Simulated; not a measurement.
**CuNi3: density, localisation and related maps**

```
Cu Ni
1.0
     2.49638    0.00000    0.00000
    -1.24819    2.16193    0.00000
     0.00000    0.00000    8.26363
Cu Ni
1 3
Direct
  0.33333 0.66667 0.00000
  0.33333 0.66667 0.50000
  0.66667 0.33333 0.25450
  0.66667 0.33333 0.74550
```

Space group P-6m2; a structure generated by program, which may or may not match a known phase; spin-polarised.

Theory: DFT PBE, scalar-relativistic, plane waves, PAW.

The density is the valence pseudo-density of a PAW calculation; it isn't the true density close to the nuclei.

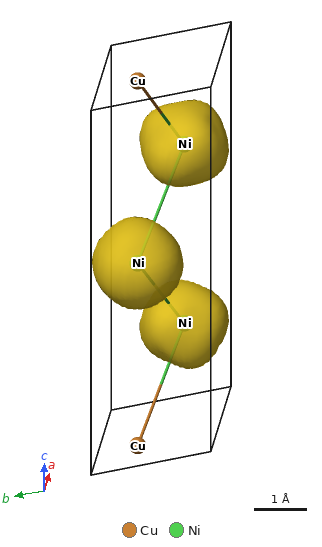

Figure 1. Isosurfaces of the spin density (up minus down) at +0.02 (yellow) and −0.02 e/Å³ (cyan), seen at an oblique angle. Sticks mark near contacts.

Which atoms carry the moments, and with what signs?

The spin density sits on Ni: +0.7 μB and +0.5 μB (×2) in one cell of 4 atoms: parallel moments (a ferromagnetic arrangement) in this solution. The cell of the calculation (4 atoms) carries 1.6 μB of net spin moment. Only one sign reaches the isovalue.

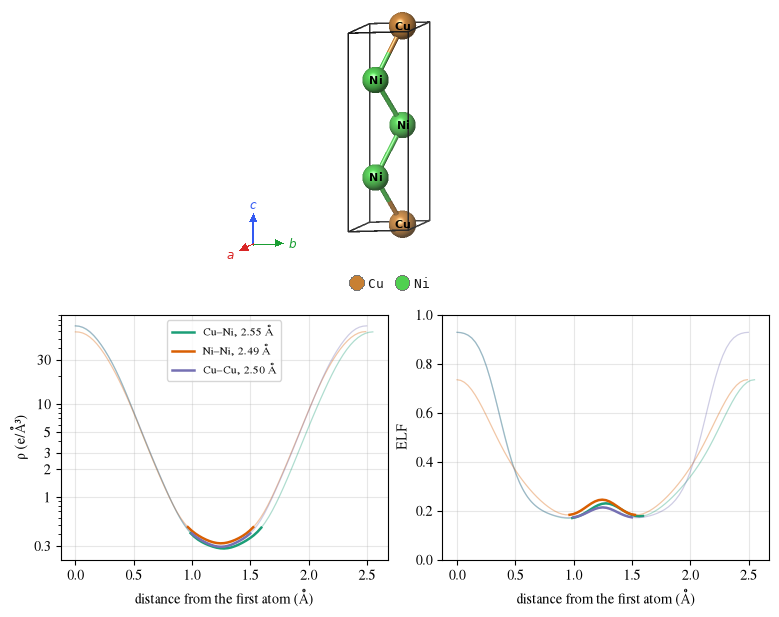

Figure 2. Valence electron density and ELF along straight lines between neighbouring atoms. Thin, pale parts lie inside the atomic spheres. The structure is drawn too.

What can be read from the curves?

Cu–Ni (2.55 Å): the density is about 0.28 e/Å³ at the midpoint; the ELF is about 0.25 at the midpoint; no localised pair shows between them.
Ni–Ni (2.49 Å): ρ at the midpoint is about 0.32 e/Å³; the ELF is about 0.25 at the midpoint; no localised pair shows between them.
Cu–Cu (2.50 Å): the density is about 0.29 e/Å³ at the midpoint; the ELF is about 0.20 at the midpoint: no localised pair shows between them.

Metal or insulator at this level of theory?

It has no gap at the Fermi level in this calculation.

Cost: a run of the PBE cell relaxation behind this (4 atoms in its input) needed 12 min on one thread of Arm Neoverse V2, with a peak memory of 0.94 GiB. Command: `dft run input.yaml --threads 1 --pin off --max-ram 2560MiB --backend cpu --events-out ev --progress --plain --runs-dir out`. The host was shared, so the time is rough. The program was a development build.
